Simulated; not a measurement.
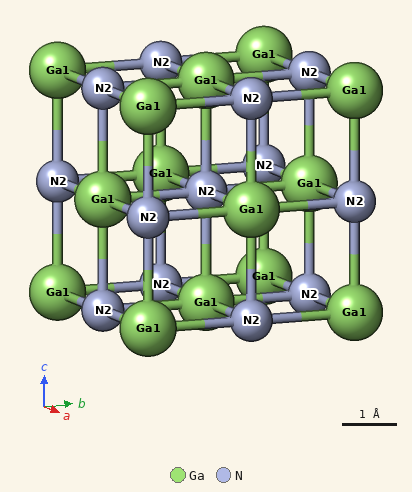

Fig. 1: The structure (ball-and-stick view of the cell 4 times as large as that of the calculation, set on its symmetry axes, seen slightly off an axis; atoms are numbered from 1 in the order of the input). Near neighbours in the crystal (not all of them lie inside the picture): Ga has 6 N at 2.11 Å; N has 6 Ga at 2.11 Å.

## GaN: one change and its effect

System: GaN (Fm-3m, 2 atoms in the cell).
Method of the first run: DFT, PBE, plane waves, PAW, no spin polarisation.

The structure was built on a prototype by a generator. The geometry comes from this level: r2SCAN. Text and figures count atoms from 1; the logs count them from 0 in places.

**Input file, the first run**
```yaml
crystal:
  lattice:
    - [0.0, 2.1085152362, 2.1085152362]
    - [2.1085152362, 0.0, 2.1085152362]
    - [2.1085152362, 2.1085152362, 0.0]
  atoms:
    - { symbol: Ga, position: [0.0, 0.0, 0.0] }
    - { symbol: "N", position: [0.5, 0.5, 0.5] }
kpoints:
  mp_grid: { grid: [10, 10, 10] }
  band_path:
    path:
      - [0.0, 0.0, 0.0]
      - [0.5, 0.0, 0.5]
      - [0.625, 0.25, 0.625]
      - [0.375, 0.375, 0.75]
      - [0.5, 0.5, 0.5]
      - [0.5, 0.25, 0.75]
      - [0.0, 0.174479, -0.177083]
      - [0.0, 0.5, 0.5]
    npoints: 1
hamiltonian:
  xc: pbe
scf:
  occupations: { method: fixed }
  n_extra_bands: 4
output:
  forces: true
  stress: true
  eigenvalues: true
```

Launched with:
```bash
dft run input.yaml --threads 2 --pin off --max-ram 2764MiB --backend cpu --events-out ev --progress --plain --runs-dir out
```

Hardware: 2 threads of Arm Neoverse V1, 24 GiB of memory available, shared host.

**Output, shortened to warnings, some set-up lines, iterations and results (the first run)**
```
Basis set: ecut = 420 eV, 339 PW (Γ), exchange–correlation on 40×40×40 points (8 copies of the dense FFT grid, shifted against one another)
Symmetry: 48 space group operations
k-points: 47 of 1000
Initial density: superposition of atomic densities (neutral atoms: chi_scale 0, normalization atom), corrected by the library's trained network
[...]
SCF iter   1: F=—  HF=-4166.945638 eV  |F-HF|=—  |Δ(HF+E_count)|=         —  Δρ=2.35e-3  dr2=3.89e-4  ethr=1.77e-3  ⟨swp⟩=4.3  Hψ=2879  notcnv=0  defer=56
SCF iter   2: F=—  HF=-4166.945629 eV  |F-HF|=—  |Δ(HF+E_count)|=   9.87e-6  Δρ=1.18e-3  dr2=8.26e-5  ethr=2.16e-6  ⟨swp⟩=2.1  Hψ=1416  notcnv=0  defer=68
SCF iter   3: F=—  HF=-4166.945683 eV  |F-HF|=—  |Δ(HF+E_count)|=   5.49e-5  Δρ=3.49e-4  dr2=2.19e-5  ethr=4.59e-7  ⟨swp⟩=2.6  Hψ=1042  notcnv=0  defer=30
SCF iter   4: F=—  HF=-4166.945676 eV  |F-HF|=—  |Δ(HF+E_count)|=   7.19e-6  Δρ=8.46e-5  dr2=1.16e-6  ethr=1.22e-7  ⟨swp⟩=2.1  Hψ=975  notcnv=0  defer=18
SCF iter   5: F=-4166.945676 eV  HF=-4166.945676 eV  |F-HF|=1.29e-8  |Δ(HF+E_count)|=   3.76e-7  Δρ=1.17e-5  dr2=1.36e-8  ethr=6.42e-9  ⟨swp⟩=2.2  Hψ=866  notcnv=0  defer=18
SCF iter   6: F=-4166.945676 eV  HF=-4166.945676 eV  |F-HF|=3.18e-10  |Δ(HF+E_count)|=   3.12e-9  Δρ=3.26e-6  dr2=9.23e-10  ethr=7.55e-11  ⟨swp⟩=4.2  Hψ=2870  notcnv=0
SCF 1 converged in 6 iterations: F = -4166.945676 eV  dr2 = 9.23e-10
NSCF: frozen V_eff on 8 k-points
SCF converged after 6 iterations
Free energy (F): -4166.945676 eV
Harris-Foulkes:  -4166.945676 eV  (|F-HF|=3.18e-10)
Internal energy: -4166.945676 eV  (E = F + TS)
E sigma→0 (E₀):  -4166.945676 eV
Fermi energy:    13.272776 eV
--- Per-component energies (eV) ---
  E_band       = 49.530479
  E_kinetic    = 248.619806
  E_local      = -1661.017625  (includes V_loc(G=0)·N_el)
  E_nonlocal   = 477.273768
  E_hartree    = 781.388661
  E_xc         = -128.708233
  E_vxc        = -134.274984  (∫ρ·V_xc dr)
  E_paw        = -2124.035032  (= ΣΔE_a)
  E_vpaw       = -443.847002  (= ΣTr[D̂ρ^β])
  E_aug_tail   = -0.000124  (compensation charges beyond the density's cutoff)
  E_ewald      = -1760.466896
  E_smearing   = -0.000000  (= −TS)
  E_closure    = 0.000000  (closes the sum)
  Σ components = -4166.945676   (vs F -4166.945676, Δ=0.00e0)
--- Forces (eV/Å), atoms counted from 1 ---
  atom   1  Ga    -0.00000000     0.00000000    -0.00000000
  atom   2  N      0.00000000    -0.00000000    -0.00000000
  max |Σ_I F_I| component: 1.56e-29 eV/Å
--- Stress (GPa, compression-positive) ---
        8.238942       0.000000       0.000000
        0.000000       8.238942       0.000000
        0.000000       0.000000       8.238942
  P = ⅓ Tr σ = 8.2389 GPa (82.389 kbar)
```

The second run used a changed input.

**The two runs side by side**

```tsv
quantity	the first run	the second run
outcome	converged	converged
free energy per atom (eV)	−2083.4728	−2087.7187
gap on the mesh (eV)	0.67	1.20
pressure (GPa)	8.24	−0.02
largest force (eV/Å)	0.000	0.000
SCF iterations	6	8
irreducible k-points	47	47
plane waves at Γ	339	531
wall time (shared host)	0.81 s	1.7 s
```

Which change of the input explains these differences?

The change (lines with − go, lines with + come):
```diff
-  xc: pbe
+  xc: r2scan
```

The total energies belong to different methods, so their difference says nothing on which is more stable or more accurate. The gap on the mesh goes from 0.67 to 1.20 eV. The pressure goes from 8.24 to −0.02 GPa. The functional changes from PBE to r2SCAN. The SCF takes 8 iterations against 6. The default cutoff goes from 420 to 500 eV with the change. The plane waves at Γ go from 339 to 531.

**Output, shortened to warnings, some set-up lines, iterations and results (the second run)**
```
Basis set: ecut = 500 eV, 531 PW (Γ), exchange–correlation on 96×96×96 points (64 copies of the dense FFT grid, shifted against one another)
Symmetry: 48 space group operations
k-points: 47 of 1000
Initial density: superposition of atomic densities (neutral atoms: chi_scale 0, normalization atom), corrected by the library's trained network
[...]
SCF iter   1: F=—  HF=-4175.381601 eV  |F-HF|=—  |Δ(HF+E_count)|=         —  Δρ=1.66e-2  dr2=1.81e-2  dr2_τ=9.31e-2  ethr=1.77e-3  ⟨swp⟩=4.2  Hψ=2839  notcnv=0  defer=64
SCF iter   2: F=—  HF=-4175.437083 eV  |F-HF|=—  |Δ(HF+E_count)|=   5.55e-2  Δρ=6.88e-3  dr2=4.74e-3  dr2_τ=8.86e-5  ethr=1.00e-4  ⟨swp⟩=2.3  Hψ=1539  notcnv=0  defer=88
SCF iter   3: F=—  HF=-4175.437451 eV  |F-HF|=—  |Δ(HF+E_count)|=   3.68e-4  Δρ=4.10e-3  dr2=1.13e-3  dr2_τ=1.22e-4  ethr=2.63e-5  ⟨swp⟩=2.4  Hψ=1064  notcnv=0  defer=89
SCF iter   4: F=—  HF=-4175.437426 eV  |F-HF|=—  |Δ(HF+E_count)|=   2.49e-5  Δρ=1.00e-3  dr2=1.45e-4  dr2_τ=4.04e-5  ethr=6.30e-6  ⟨swp⟩=2.7  Hψ=1055  notcnv=0  defer=89
SCF iter   5: F=—  HF=-4175.437402 eV  |F-HF|=—  |Δ(HF+E_count)|=   2.37e-5  Δρ=1.74e-4  dr2=5.54e-6  dr2_τ=3.56e-7  ethr=8.06e-7  ⟨swp⟩=2.1  Hψ=861  notcnv=0  defer=51
SCF iter   6: F=—  HF=-4175.437404 eV  |F-HF|=—  |Δ(HF+E_count)|=   2.02e-6  Δρ=1.09e-4  dr2=2.22e-6  dr2_τ=1.55e-7  ethr=3.08e-8  ⟨swp⟩=2.0  Hψ=1016  notcnv=0
SCF iter   7: F=—  HF=-4175.437404 eV  |F-HF|=—  |Δ(HF+E_count)|=   3.87e-7  Δρ=5.38e-5  dr2=5.53e-7  dr2_τ=6.57e-9  ethr=1.23e-8  ⟨swp⟩=1.0  Hψ=614  notcnv=0
SCF iter   8: F=-4175.437404 eV  HF=-4175.437404 eV  |F-HF|=2.04e-8  |Δ(HF+E_count)|=   1.15e-7  Δρ=1.26e-5  dr2=3.13e-8  dr2_τ=3.14e-10  ethr=5.56e-10  ⟨swp⟩=4.4  Hψ=2952  …
SCF 1 converged in 8 iterations: F = -4175.437404 eV  dr2 = 3.13e-8
NSCF: frozen V_eff on 8 k-points
SCF converged after 8 iterations
Free energy (F): -4175.437404 eV
Harris-Foulkes:  -4175.437404 eV  (|F-HF|=2.04e-8)
Internal energy: -4175.437404 eV  (E = F + TS)
E sigma→0 (E₀):  -4175.437404 eV
Fermi energy:    13.029379 eV
--- Per-component energies (eV) ---
  E_band       = 38.698026
  E_kinetic    = 248.508468
  E_local      = -1664.616493  (includes V_loc(G=0)·N_el)
  E_nonlocal   = 479.643991
  E_hartree    = 785.207480
  E_xc         = -121.590257
  E_vxc        = -143.119893  (∫ρ·V_xc dr)
  E_paw        = -2141.441048  (= ΣΔE_a)
  E_vpaw       = -459.691202  (= ΣTr[D̂ρ^β])
  E_aug_tail   = -0.000015  (compensation charges beyond the density's cutoff)
  E_vtau       = 7.559730  (kinetic-family band-sum trace: ∫τ·v_τ [+ j·A + Jᵃ·Aᵃ] dr)
  E_ewald      = -1760.466896
  E_core_change = -0.682634  (= ΣΔE_core)
  E_smearing   = -0.000000  (= −TS)
  E_closure    = 0.000000  (closes the sum)
  Σ components = -4175.437404   (vs F -4175.437404, Δ=0.00e0)
--- Forces (eV/Å), atoms counted from 1 ---
  atom   1  Ga    -0.00000000     0.00000000     0.00000000
  atom   2  N      0.00000000    -0.00000000    -0.00000000
  max |Σ_I F_I| component: 1.14e-29 eV/Å
--- Stress (GPa, compression-positive) ---
       -0.017556      -0.000000      -0.000000
        0.000000      -0.017556      -0.000000
       -0.000000       0.000000      -0.017556
  P = ⅓ Tr σ = -0.0176 GPa (-0.176 kbar)
```

For the first run: The cell is under a pressure of 8.2 GPa at this level, so it is not at its volume of zero pressure.
